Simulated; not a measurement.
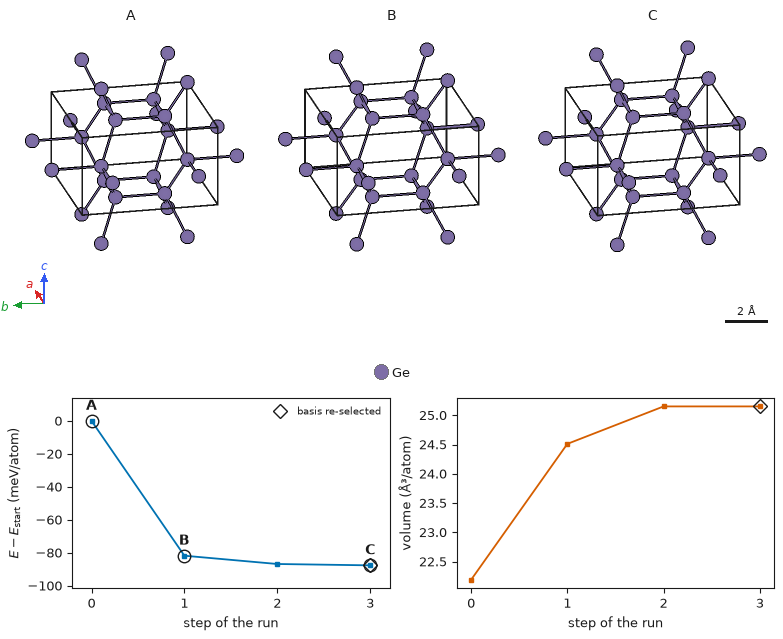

Frames of a relaxation of solid Ge (a generated structure, set up in I4/mmm) (coarse preliminary run), marked on the history of the run. Style: ball-and-stick. Shown: the conventional cell (2 times the calculation's cell), from a free direction. Lengths and directions refer to the drawn axes.

Level of theory: DFT PBE, scalar-relativistic, plane waves, PAW. Set-up: plane-wave cutoff 420 eV; k-point mesh 6 × 6 × 6; occupations gaussian; smearing width 0.1 eV; no spin polarisation; cell and atoms relaxed; force threshold 0.04 eV/Å; at most 70 steps.

What happens along the run?

The largest moves relative to the cell, 0.033 Å, are those of Ge atoms. The drawn cell changes as follows: a = b 6.698 → 7.025 Å (+4.9 %), c 3.956 → 4.078 Å (+3.1 %); the volume changes by +13.3 %. Some distances before and after: Ge–Ge 2.357 → 2.478 Å, Ge–Ge 2.443 → 2.516 Å. Bond angles that change, for instance: Ge–Ge–Ge 114.1° → 110.7°. The space group stays I4/mmm (No. 139). Over 2 accepted moves (3 points after the start) the energy falls by 87.6 meV per atom. Largest force component: 0.38 eV/Å at the start, 0.039 eV/Å at the end. The pressure goes from 9.38 to 0.36 GPa. At 1 point the geometry stayed and the basis and grid were re-selected for the new cell (energy shift of 0.8 meV per atom at most each time). The run took 22 s on 1 thread of Arm Neoverse V1 (shared host), peak memory 0.39 GiB. Energy changes below include the shifts from bases selected anew. From step 0 to 1: Ge atoms move most (0.03 Å), volume +10.5 %, energy −81.8 meV per atom. From step 1 to 3: volume +2.6 %, energy −5.8 meV per atom.

| step | E − E(0), meV/atom | largest force component, eV/Å | pressure, GPa | volume, Å³/atom | note |
| --- | --- | --- | --- | --- | --- |
| 0 | 0.00 | 0.3832 | 9.38 | 22.189 |  |
| 1 | -81.80 | 0.0712 | 1.91 | 24.511 |  |
| 2 | -86.82 | 0.0390 | 0.30 | 25.151 |  |
| 3 | -87.64 | 0.0391 | 0.36 | 25.151 | same geometry, new basis |
